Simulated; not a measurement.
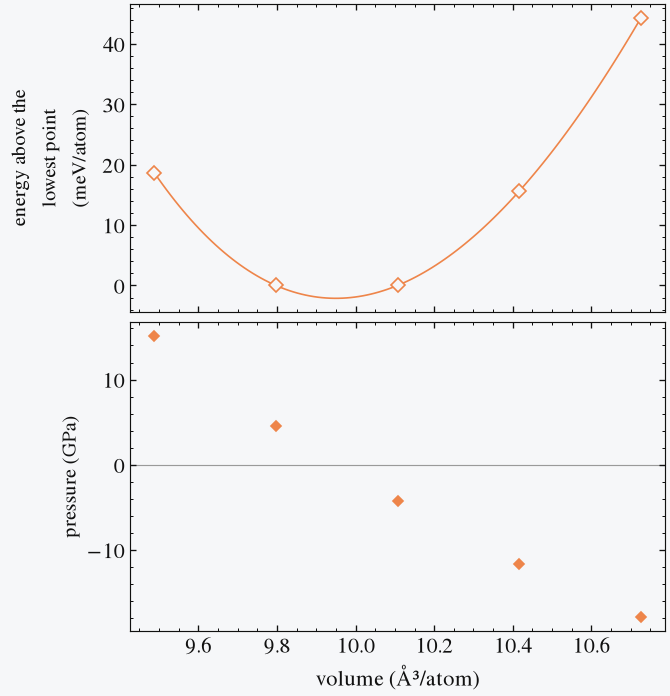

Computed with a development build: equation of state of a cubic crystal from periodic Kohn-Sham density functional theory without spin, third-order Birch-Murnaghan fit to the free energies; pressure of the converged LAPW basis. Level: r2SCAN.

| setting | value |
| --- | --- |
| structure type | fcc |
| atoms in cell | 1 |
| space group number | 225 |
| lattice centring | face-centred primitive |
| k mesh | 17×17×17 |
| occupation method | Fermi–Dirac |
| occupation width | 0.1 eV |
| datasets | all-electron LAPW |
| density tolerance | 1e−09 eV |
| bands | 13 |
| dirac inner shells | no |
| nucleus | point |
| search for lower states | default |

Figure. Energy above the lowest point and pressure against volume for Co, space group Fm-3m (No. 225) (one of a set of cubic test structures, which need not be the stable phase).

A third-order Birch–Murnaghan fit gives V0 = 9.95 Å³/atom, B0 = 283 GPa and B′ = 4.7. The energy above the lowest point is 18.6 meV/atom at volume 9.49 Å³/atom and 44.3 meV/atom at 10.73 Å³/atom; the lowest computed point is at volume 9.80 Å³/atom (0.0 meV/atom). The pressure falls from 15.1 GPa at volume 9.49 Å³/atom to −17.8 GPa at 10.73 Å³/atom, and changes sign near 9.96 Å³/atom.

Caveats: cubic model structure, not the ambient form; known magnet treated without spin, far from its ground state.

Input of one of the runs behind the figure:
```
crystal:
  lattice:
    - [0.0, 1.716054579995, 1.716054579995]
    - [1.716054579995, 0.0, 1.716054579995]
    - [1.716054579995, 1.716054579995, 0.0]
  atoms:
    - { symbol: Co, position: [0, 0, 0] }
kpoints:
  mp_grid: { grid: [17, 17, 17] }
hamiltonian:
  xc: r2scan
  pseudopotentials:
    kind: all_electron
    nuclear_model: point
    lapw: { basis_error: "0.25 meV" }
scf:
  occupations: { method: fermi_dirac, width: 0.1 }
  convergence: { dr2_threshold: "1e-9 eV" }
  max_iter: 300
output:
  forces: true
  stress: true
```

Run as:
```bash
dft run input.yaml --threads 2
```
